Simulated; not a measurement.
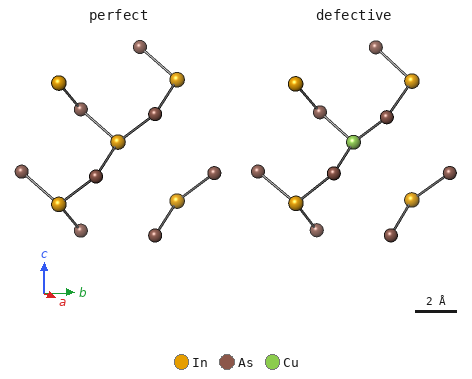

Left: perfect InAs. Right: the same region with one point defect, after relaxing the atoms in a supercell of 64 sites. The picture is a ball-and-stick view of the atoms within 5.4 Å of one point, in a slice 3.4 Å thick across the line of sight, seen slightly off an axis.

These are results of an electronic-structure code, DFT, PBEsol, PAW, plane waves, not measurements. Set-up: plane-wave cutoff 420 eV; k-point mesh 1 × 1 × 1; mesh shifted by (0.25, 0.25, 0.25); collinear spin. Fermi-Dirac smearing of 0.01 eV. The axes drawn are those of the host's conventional cell.

What kind of defect was made?

Answer. An indium atom is replaced by copper.

The charge state of the cell is 0.

What does the relaxation do around it?

Answer. In the host the In atom has 4 As at 2.64 Å; the Cu atom ends with 4 As at 2.36 to 2.39 Å. Of the host's atoms, an arsenic atom moves furthest from its site, by 0.30 Å. The cell's net moment is 1.95 μB.

The PBEsol relaxation behind this (64 atoms in its input) took 8 s (wall time) on one NVIDIA GB200 GPU, with 8 threads of Arm Neoverse V2. The machine was shared with other jobs. The program was a development build.
